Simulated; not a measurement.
System: ThSi₂, space group I4/mmm (No. 139) (cell built by us, not taken from a database).

Structure:
```cif
data_structure
_symmetry_space_group_name_H-M 'P 1'
_symmetry_Int_Tables_number 1
_cell_length_a 5.6620
_cell_length_b 5.6620
_cell_length_c 5.6620
_cell_angle_alpha 145.012
_cell_angle_beta 145.012
_cell_angle_gamma 50.317
_cell_volume 59.39
loop_
_atom_site_label
_atom_site_type_symbol
_atom_site_fract_x
_atom_site_fract_y
_atom_site_fract_z
_atom_site_occupancy
Th1 Th 0.00000 0.00000 0.00000 1
Si1 Si 0.29603 0.29603 0.00000 1
Si2 Si 0.70397 0.70397 0.00000 1
```

Computed with an electronic-structure code: plane-wave density functional theory, PAW datasets, Gaussian smearing 0.05 eV: harmonic lattice thermodynamics at fixed volume from displacements in the supercell given; kB is Boltzmann's constant. Level: PBEsol, no spin polarisation.

- PAW set: soft_2
- wave cutoff: 420 eV
- symmetry use: detected
- k mesh of unit cell: 12×12×12
- supercell: (2, 2, 2)

What does the calculation give for the phonon free energy and phonon entropy against temperature? The temperature takes the values 100, 200, 300, 400, 500, 600, 700, 800, 900, 1000 K.

The phonon free energy falls from 28 meV/atom at temperature 100 K to −387 meV/atom at 1000 K. The phonon entropy rises from 1.308 kB/atom at temperature 100 K to 7.508 kB/atom at 1000 K. The zero point phonon energy is 32.1 meV/atom.

```
temperature (K)  phonon free energy (meV/atom)  phonon entropy (kB/atom)
            100                             28                     1.308
            200                              9                     2.882
            300                            -20                     3.984
            400                            -58                     4.805
            500                           -103                     5.455
            600                           -152                     5.991
            700                           -206                     6.447
            800                           -263                     6.843
            900                           -324                     7.194
           1000                           -387                     7.508
```

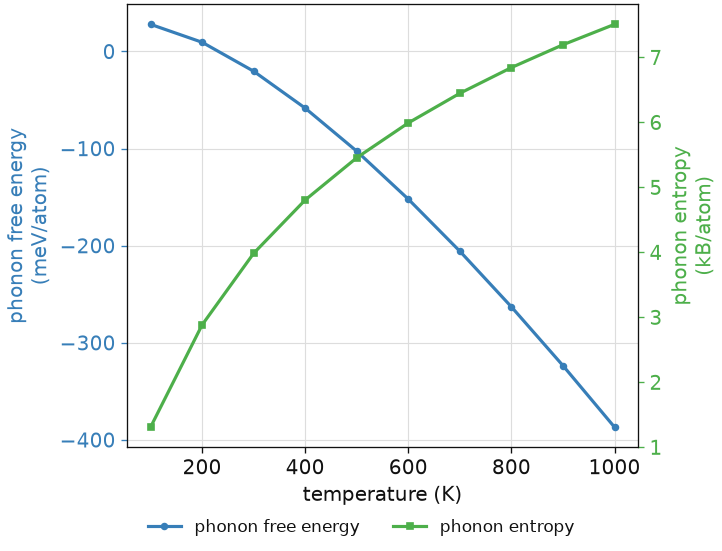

Note: a metal or a gap under 0.1 eV, low and unstable modes depend on mesh and smearing.

Timing: the PBEsol phonon run behind this took 5.8 min of wall time on 4 threads (processor not recorded). The program was a development build.
